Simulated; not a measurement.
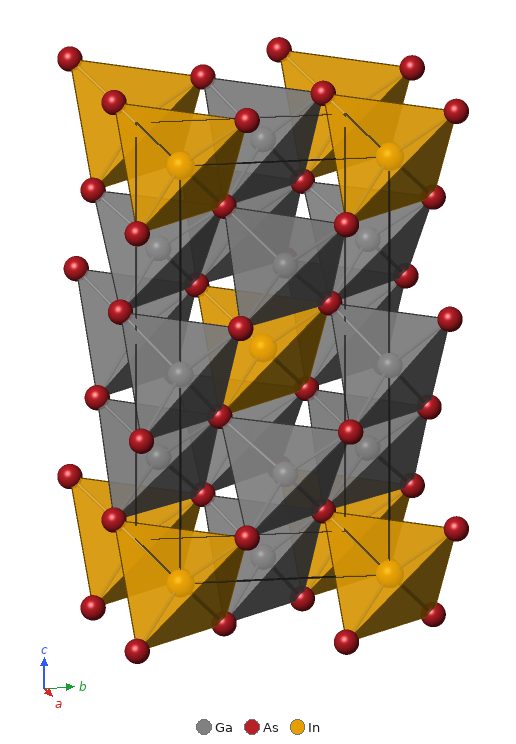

Crystal structure, polyhedral style, seen slightly off an axis. The frame is the conventional unit cell; atoms at its boundary are shown with their periodic copies. Some atoms of the next cells are drawn as well.

InGa3As4, space group I-42m (No. 121), a = 5.780 Å, b = 5.780 Å, c = 11.538 Å, α = 90.00°, β = 90.00°, γ = 90.00°. The cell started as a structure type filled with these elements by a generator (whether the compound takes this form wasn't checked). Earlier steps of the study may have refined or changed the cell and positions. A calculation with the program used it as input.

This one geometry was computed with an electronic-structure code (DFT, plane waves, PAW) at five levels of theory: r2SCAN, PBE, PBE0, PBE with spin-orbit coupling and HSE06. It was relaxed beforehand with r2SCAN.

### Which level gives the highest pressure at this volume, and what does that say about its equilibrium volume?

Highest: PBE (2.5 GPa) and PBE with spin-orbit coupling (2.5 GPa), which points to the largest equilibrium volume. Lowest, with the smallest volume: r2SCAN (0.0 GPa), PBE0 (0.1 GPa) and HSE06 (0.4 GPa). Levels within 0.5 GPa of each other can't be told apart.

### How does the band gap change with the level of theory?

PBE with spin-orbit coupling: a gap of 0.06 eV, direct; PBE: a gap of 0.16 eV, direct; r2SCAN: a gap of 0.63 eV, direct; HSE06: a gap of 0.99 eV, direct; PBE0: a gap of 1.55 eV, direct.

### Collect the results in a table.

| level | cutoff (eV) | k-mesh of the run's cell | gap (eV) | pressure (GPa) |
| --- | --- | --- | --- | --- |
| r2SCAN | 500 | 6×6×6 | 0.63 | 0.0 |
| PBE | 420 | 6×6×6 | 0.16 | 2.5 |
| PBE0 | 420 | 4×4×4 | 1.55 | 0.1 |
| PBE with spin-orbit coupling | 420 | 6×6×6 | 0.06 | 2.5 |
| HSE06 | 420 | 4×4×4 | 0.99 | 0.4 |

Gaps are taken on the k-mesh or band path of each run.

Run times: 5 timed runs behind this (inputs of 8 atoms) took 17 s to 3.1 min of wall time each (median 33 s), on 2 threads of AMD EPYC 7R13 (Zen 3), plus one NVIDIA H100 GPU for 3 of the runs. Among them: PBE band structure, 32 s on 2 threads; r2SCAN single point, 33 s on 2 threads; HSE06 single point, 97 s on one NVIDIA H100 GPU, with 2 threads; PBE0 single point, 3.1 min on one NVIDIA H100 GPU, with 2 threads. The times give a sense of scale, and aren't a controlled comparison. The hosts were shared with other jobs. The program was a development build.
